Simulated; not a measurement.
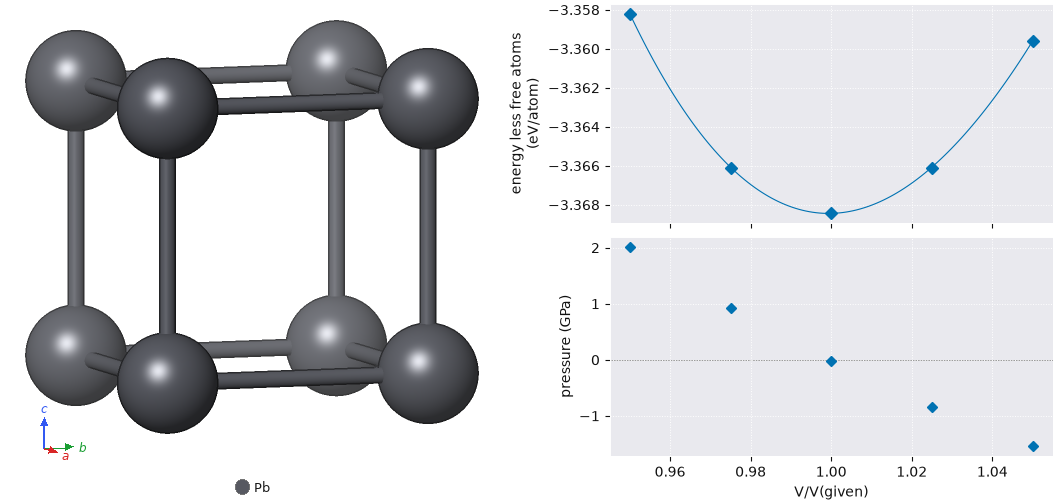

Plotted: energy less free atoms and pressure against V/V(given) for Pb, space group Pm-3m (No. 221). The conventional cell is drawn beside the plot.

Cell as given: a = 3.256 Å, b = 3.256 Å, c = 3.256 Å, α = 90.00°, β = 90.00°, γ = 90.00°; 1 atom.

Calculation: periodic Kohn-Sham DFT of a crystal at fixed atoms, scaled to the stated factor times the given cell; pressure positive in compression, energy less spherical unpolarised free atoms. Level: PBE, no spin-orbit coupling.

```json
{"setting": "method", "value": "all-electron LAPW"}
{"setting": "relativity", "value": "scalar"}
{"setting": "k mesh", "value": "11×11×11"}
{"setting": "occupations", "value": "Fermi–Dirac"}
{"setting": "smearing width", "value": "0.08 eV"}
{"setting": "basis error target", "value": "1 (meV/atom)"}
{"setting": "nucleus", "value": "Gaussian"}
```

V(given) is 34.52 Å³/atom.

Tabulate the plotted points.

```
V/V(given)  energy less free atoms (eV/atom)  pressure (GPa)
     0.950                           -3.3582           2.020
     0.975                           -3.3661           0.924
     1.000                           -3.3684          -0.022
     1.025                           -3.3661          -0.839
     1.050                           -3.3596          -1.544
```

Limits of the calculation: no spin-orbit coupling on heavy atoms.

Run times: 5 timed runs behind this took 3.8 to 6.4 s of wall time each (median 4.2 s), on one thread (processor not recorded). The program was a development build.
